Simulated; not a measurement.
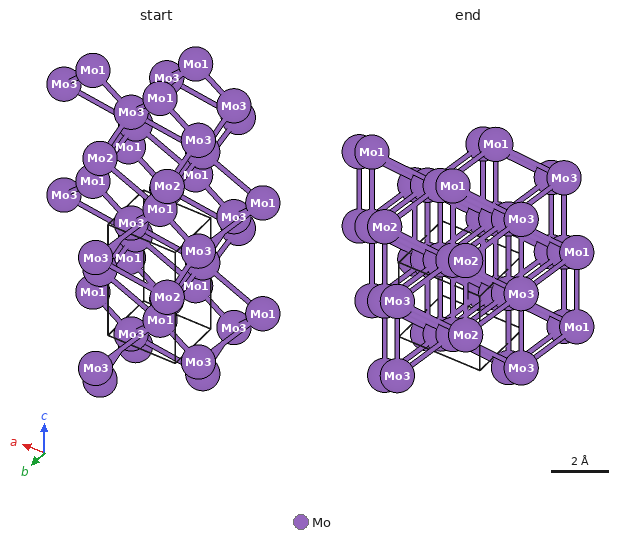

The structure of a crystal of Mo (built on the trigonal selenium_152 type) (coarse preliminary run) before (left) and after (right) a relaxation, at one scale.

Style: ball-and-stick. Shown: the cell of the calculation, repeated 1 × 1 × 2 with one cell outlined, from a free direction.

Case: trigonal selenium type (P3_121, No. 152).

Theory: DFT PBE, scalar-relativistic, plane waves, PAW. (plane-wave cutoff 420 eV; k-point mesh 6 × 6 × 4; occupations gaussian; smearing width 0.1 eV; no spin polarisation; cell and atoms relaxed; force threshold 0.04 eV/Å; at most 70 steps)

**What changed between the two?**

Over 13 accepted moves (15 points after the start) the energy falls by 9.009 eV per cell of the calculation. Largest force component: 11 eV/Å at the start, 0.00011 eV/Å at the end. The pressure goes from 68.88 to −0.02 GPa. The SCF was repeated twice at an unchanged geometry on a basis and grid sized afresh for the cell, which shifted the energy by 57.6 meV per cell of the calculation at most. The largest moves relative to the cell, 0.48 Å, are those of Mo1, Mo2 and Mo3. Mo2 goes along +b. Cell: a = b 3.672 → 4.425 Å (+20.5 %), c 4.166 → 2.791 Å (−33.0 %). Volume −2.7 %. Among the contacts that change: Mo1–Mo1 4.166 → 2.791 Å, Mo1–Mo2 1.996 → 2.719 Å, Mo1–Mo2 (another image) 2.889 → 2.719 Å. Among the angles between lasting bonds that change: Mo2–Mo1–Mo3 103.1° → 71.1°, Mo2–Mo1–Mo2 78.9° → 108.9°, Mo2–Mo1–Mo3 99.0° → 71.1°. The space group (tolerance 0.01 Å) goes from P3_121 (No. 152) to R-3m (No. 166). The run took of the order of 70 core-seconds on a shared host.

Limits of the set-up: the k-point mesh may be coarse for a cell with partly filled bands.
